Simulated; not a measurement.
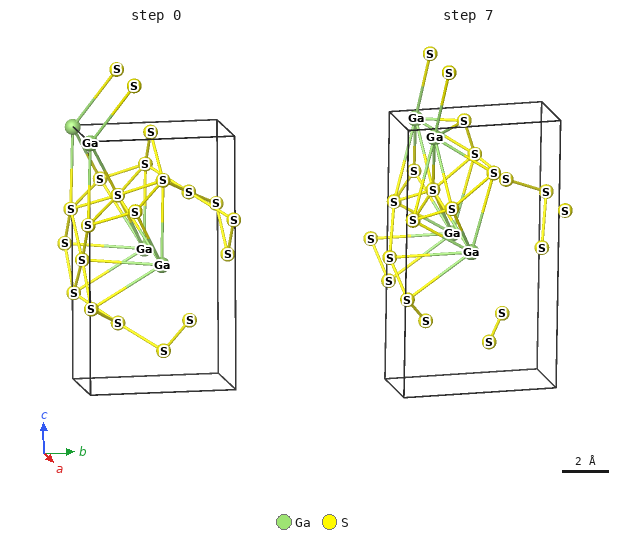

The structure of crystalline GaS5 (a generated structure, set up in P1) (coarse preliminary run) before (left) and after (right) a relaxation, at one scale.

Style: ball-and-stick. Shown: the cell of the calculation, slightly off an axis.

Theory: DFT PBE, scalar-relativistic, plane waves, PAW.

The input:
```yaml
crystal:
  lattice:
    - [0.0395576358, 0.0073540084, -3.2770169139]
    - [3.3611647744, -5.7165178845, -0.0264912267]
    - [-10.0030857667, -5.6700939827, 0.129798948]
  atoms:
    - { symbol: Ga, position: [0.0013173756, 0.0081167824, 0.9934386933] }
    - { symbol: Ga, position: [0.004699656, 0.4945775017, 0.5030341031] }
    - { symbol: S, position: [-0.0122906981, 0.5081535457, 0.8354829869] }
    - { symbol: S, position: [-0.0248072565, 1.0119182706, 0.3373640697] }
    - { symbol: S, position: [0.005482438, -0.0091513763, 0.6703467003] }
    - { symbol: S, position: [-0.0173846641, 0.5058040029, 0.1628238773] }
    - { symbol: S, position: [0.4853092089, 0.2567181519, 0.7500822958] }
    - { symbol: S, position: [0.5303136348, 0.7402638224, 0.248923685] }
    - { symbol: S, position: [0.5303993428, 0.7393695984, 0.7550596175] }
    - { symbol: S, position: [0.5083427396, 0.251197225, 0.2475200038] }
    - { symbol: S, position: [0.4623654751, 0.4875331456, 0.9924127619] }
    - { symbol: S, position: [0.5262527479, 0.0054993297, 0.5035112054] }
basis:
  ecutwfc: 420
kpoints:
  mp_grid: { grid: [6, 4, 2] }
hamiltonian:
  xc: pbe
scf:
  occupations: { method: gaussian, width: 0.2 }
  lower_state_search: "off"
output:
  forces: true
  stress: true
  eigenvalues: true
relax:
  adjacent_minimum: "off"
  f_tol: 0.025
  max_steps: 60
  cell: { stress_tol: 0.25 }
```

Command:
```bash
dft run input.yaml --threads 1 --pin off --max-ram 2560MiB --backend cpu --events-out ev --progress --plain --runs-dir out
```

### Summarise the run.

The run was cut off at its time limit before the relaxation converged, so the last structure is only a point on the way. Ga1 moves most relative to the cell: 1.13 Å roughly along [1 3 0]. By element the largest moves are Ga 1.13 Å, S 0.75 Å. The drawn cell changes as follows: a 3.277 → 3.499 Å (+6.8 %), b 6.631 → 6.933 Å (+4.5 %), c 11.499 → 12.058 Å (+4.9 %), α 90.9° → 87.8°, β 91.3° → 93.4°, γ 89.5° → 89.2°; the volume changes by +16.8 %. Near-neighbour distances that change, for instance: Ga1–S11 3.531 → 2.348 Å, S3–S7 2.525 → 3.511 Å, S4–S8 2.750 → 3.601 Å, Ga1–S11 (another image) 3.624 → 2.828 Å. New near contacts form, among them: Ga1–S11 (3.53 → 2.35 Å). Near contacts open, among them: S3–S11 (2.53 → 3.31 Å), S6–S11 (2.54 → 3.33 Å). Among the angles between lasting bonds that change: S9–S3–S11 82.2° → 113.9°, S10–S4–S12 88.3° → 114.7°, S8–S6–S8 83.5° → 104.3°. The space group stays P1 (No. 1). The energy falls by 186 meV per atom in 7 geometry steps. The largest force component goes from 0.59 to 1.9 eV/Å. The pressure goes from −0.50 to 3.55 GPa.

Timing: the PBE cell relaxation behind this (12 atoms in its input) was stopped at its time limit after 9.4 min of wall time on one thread of Intel Xeon at 2.5 GHz (Skylake/Cascade Lake), with a peak memory of 0.61 GiB. The host was shared with other jobs. The program was a development build.
